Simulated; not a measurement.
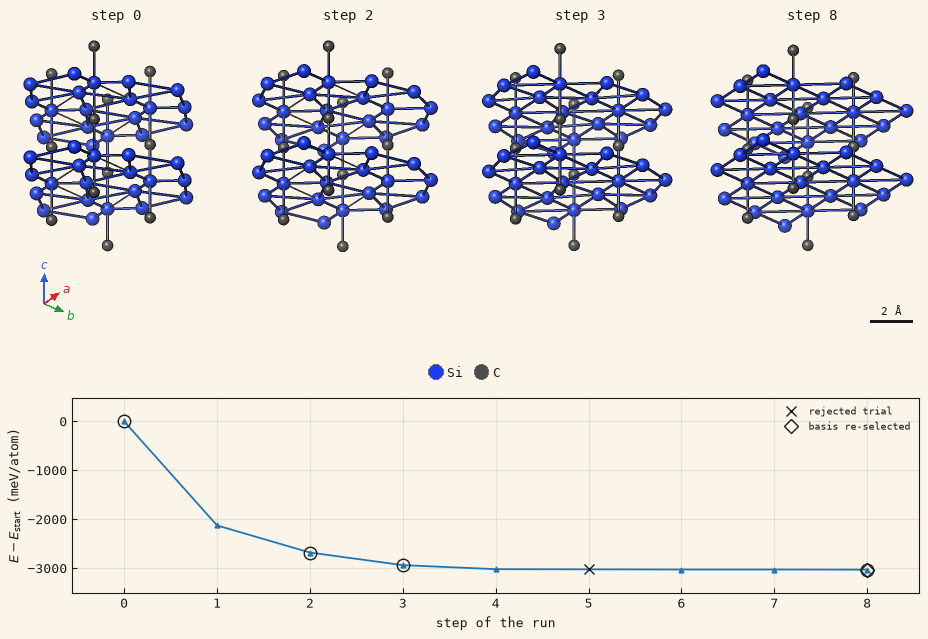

Frames of a relaxation of crystalline Si4C (a generated structure, set up in P-62m) (coarse preliminary run), marked on the history of the run. The picture is a ball-and-stick view of the cell of the calculation, seen from a free direction.

All numbers below come from DFT PBE, scalar-relativistic, plane waves, PAW.

The input:
```yaml
crystal:
  lattice:
    - [4.79843626, 0.0, 0.0]
    - [-2.39921813, 4.1555677, 0.0]
    - [0.0, 0.0, 3.73710936]
  atoms:
    - { symbol: Si, position: [0.0, 0.0, 0.0] }
    - { symbol: Si, position: [0.64793493, 0.0, 0.0] }
    - { symbol: Si, position: [0.0, 0.64793493, 0.0] }
    - { symbol: Si, position: [0.35206507, 0.35206507, 0.0] }
    - { symbol: C, position: [0.0, 0.0, 0.5] }
basis:
  ecutwfc: 420
kpoints:
  mp_grid: { grid: [6, 6, 6] }
hamiltonian:
  xc: pbe
scf:
  occupations: { method: gaussian, width: 0.1 }
  lower_state_search: "off"
output:
  forces: true
  stress: true
  eigenvalues: true
relax:
  adjacent_minimum: "off"
  f_tol: 0.04
  max_steps: 70
  cell: { stress_tol: 0.4 }
```

Run as
```bash
dft run input.yaml --threads 1 --pin off --max-ram 2560MiB --backend cpu --events-out ev --progress --plain --runs-dir out
```

What happens along the run?

The energy falls by 3026 meV per atom in 6 accepted moves (8 points after the start). Largest force component: 22 eV/Å at the start, 0.00031 eV/Å at the end. Pressure: 80.51 GPa at the start and 0.13 GPa at the end. The line search rejected the trial step at point 5 of the run, counted from 0. The SCF was repeated once at an unchanged geometry on a basis and grid sized afresh for the cell, which shifted the energy by 2.0 meV per atom at most. The largest moves relative to the cell, 0.76 Å, are those of Si2, Si3 and Si4. Si4 goes along [1 1 0]. C stays in place. The drawn cell changes as follows: a = b 4.798 → 5.162 Å (+7.6 %), c 3.737 → 3.519 Å (−5.8 %); the volume changes by +9.0 %. Among the contacts that change: Si2–Si3 2.926 → 4.470 Å, Si1–Si2 1.689 → 2.581 Å, Si2–C5 2.519 → 3.124 Å, Si1–Si2 (another image) 3.109 → 2.581 Å. Among the angles between lasting bonds that change: Si2–Si4–Si2 125.7° → 180.0°, Si2–Si4–Si3 174.3° → 120.0°, Si2–Si4–Si3 65.7° → 120.0°. The space group (tolerance 0.01 Å) goes from P-62m (No. 189) to P6/mmm (No. 191). Energy changes below include the shifts from bases selected anew. From step 0 to 2: Si atoms move most (0.32 Å), volume +10.3 %, energy −2678 meV per atom. From step 2 to 3: Si atoms move most (0.21 Å), volume −4.4 %, energy −257 meV per atom. From step 3 to 8: Si atoms move most (0.23 Å), volume +3.4 %, energy −91.7 meV per atom.

The PBE cell relaxation behind this (5 atoms in its input) needed 52 s on one thread of AMD EPYC (Zen 3), with a peak memory of 0.38 GiB. The host was shared, so the time is rough. The program was a development build.
